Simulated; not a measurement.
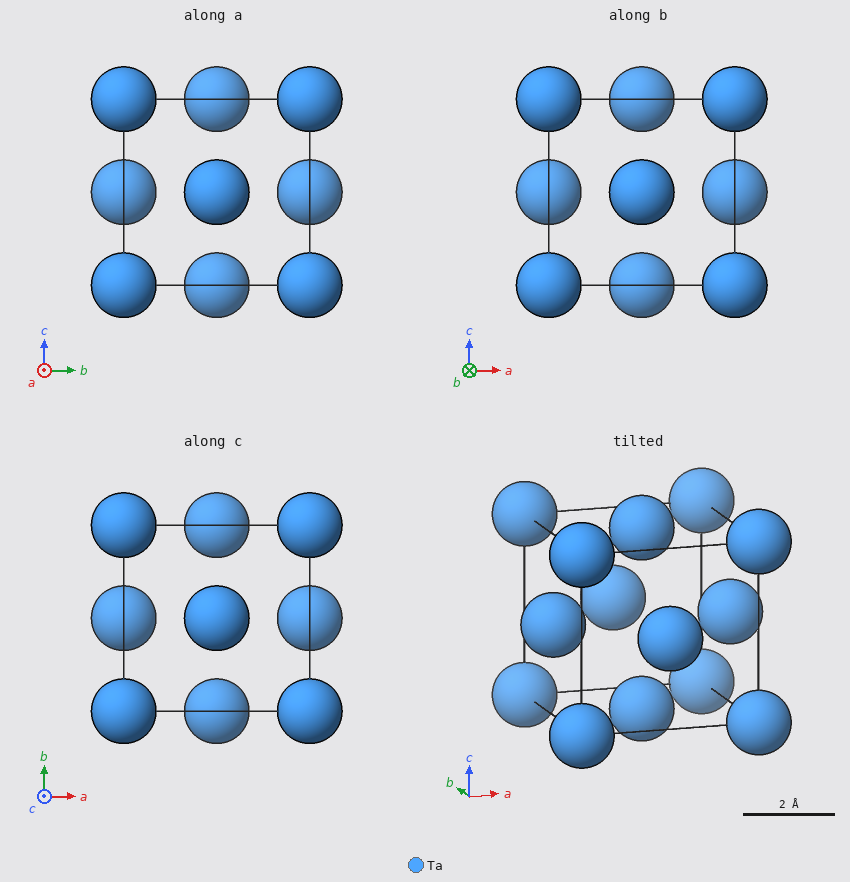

View along the a axis, along the b axis, along the c axis and slightly off an axis, drawn as a spheres-only model. The conventional unit cell is drawn as a box.

Lattice parameters: a = 4.120 Å, b = 4.120 Å, c = 4.120 Å, α = 90.00°, β = 90.00°, γ = 90.00°. Put a along x and b in the xy plane.

Question: Record the structure as a POSCAR file.

Answer:
```
Ta
1.0
     4.120    0.000    0.000
     0.000    4.120    0.000
     0.000    0.000    4.120
Ta
4
Direct
  0.0000 0.0000 0.0000
  0.0000 0.5000 0.5000
  0.5000 0.0000 0.5000
  0.5000 0.5000 0.0000
```

The structure comes from a structure type filled with this element by a generator (whether the element takes this form wasn't checked). Earlier steps of the study may have refined or changed the cell and positions. An electronic-structure calculation with the program was run on it.

At this level of theory the cell isn't at rest (compressed, at 9 GPa), so its distances can differ from those at equilibrium, the more so the softer the solid.

Cost: the PBEsol equation of state behind this took 2.3 s of wall time on 2 threads (processor not recorded). The program was a development build.
